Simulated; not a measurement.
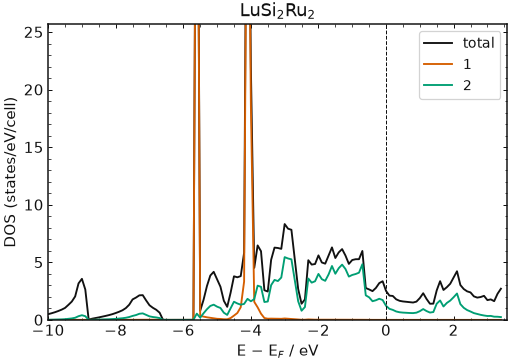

Density of states. Energies are counted from the Fermi level. The partial curves are projected on Löwdin-orthogonalised atomic shells.

System: LuSi2Ru2, space group I4/mmm, 5 atoms in the cell, ThCr2Si2 type; a = 5.58 Å, b = 5.58 Å, c = 5.58 Å, α = 136.24°, β = 136.24°, γ = 63.62°.

DFT PBE, spin-orbit coupling, plane waves, PAW, 10×10×10 k mesh, 420 eV cutoff, Gaussian smearing of 0.05 eV.

Q: The numbered curves are projections. Which is which? The candidates: Lu 4f, Ru 4d.

A: 1 is Lu 4f; 2 is Ru 4d.

Q: Metal or insulator, and how many states lie at the Fermi level?

A: It is a metal. The density of states at the Fermi level is about 2.7 per eV and cell (mean within 0.25 eV), or 0.53 per atom.

Cost: a run of the PBE single point with spin-orbit coupling behind this (5 atoms in its input) took 70 s on 4 threads of Arm Neoverse V2, with a peak memory of 1.4 GiB. The host was shared, and the program was a development build.
